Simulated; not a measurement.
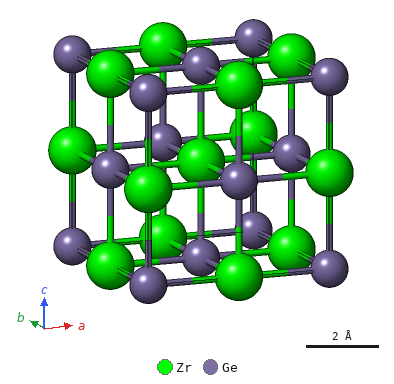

Ball-and-stick representation of a periodic structure, projected slightly off an axis. The lines enclose the conventional unit cell; boundary atoms appear with their images. Cell: a = 5.48 Å, b = 5.48 Å, c = 5.48 Å, α = 90.00°, β = 90.00°, γ = 90.00°.

The initial geometry was a structure type filled with these elements by a generator (whether the compound takes this form wasn't checked). Earlier steps of the study may have refined or changed the cell and positions. A calculation with the program used it as input.

Question: What can be read from this drawing?

Answer: The stoichiometry is ZrGe. The lattice is face-centred cubic and the space group Fm-3m (No. 225). The structure type is rock salt (NaCl type). The cell has 8 atoms, namely 4 Zr, 4 Ge. The coordination shell of Zr holds six Ge in an octahedral arrangement at about 2.7 Å. Around each Ge lie six Zr in an octahedral arrangement at about 2.7 Å. The bonds build a three-dimensional framework.

Calculation details: DFT PBE, scalar-relativistic, plane waves, PAW; an energy cutoff of 420 eV, k-points about 0.11 Å⁻¹ apart, Gaussian smearing of 0.1 eV, no spin polarisation.

Question: Classify it as metallic or gapped, with the value.

Answer: A metal: bands cross the Fermi level.

Question: How charged are the atoms, by the Bader scheme?

Answer: Zr +1.41 e; Ge -1.41 e.

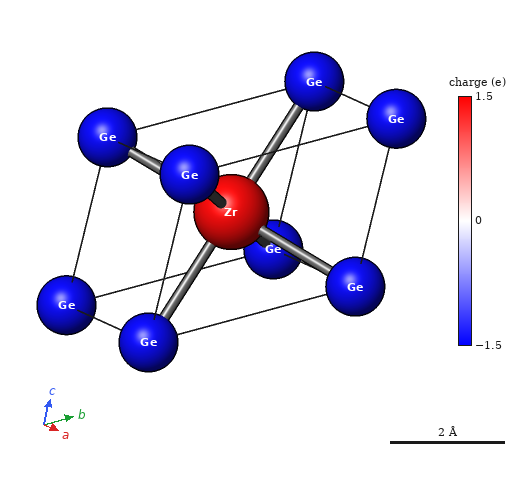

The atoms coloured by those charges. The run's cell of 2 atoms is drawn, so axes and origin can differ from the first picture.

Question: Is the structure relaxed at this level of theory?

Answer: Yes. All forces vanish to within 0.01 eV/Å. The pressure is 0.0 GPa, close to zero.

Run time: the PBE single point behind this (2 atoms in its input) took 26 s of wall time on one thread of Intel Xeon at 2.7 GHz, with a peak memory of 0.47 GiB. The command was `dft run input.yaml --threads 1 --pin off --max-ram 2560MiB --backend cpu --events-out ev --progress --plain --runs-dir out`. The host was shared with other jobs. The program was a development build.
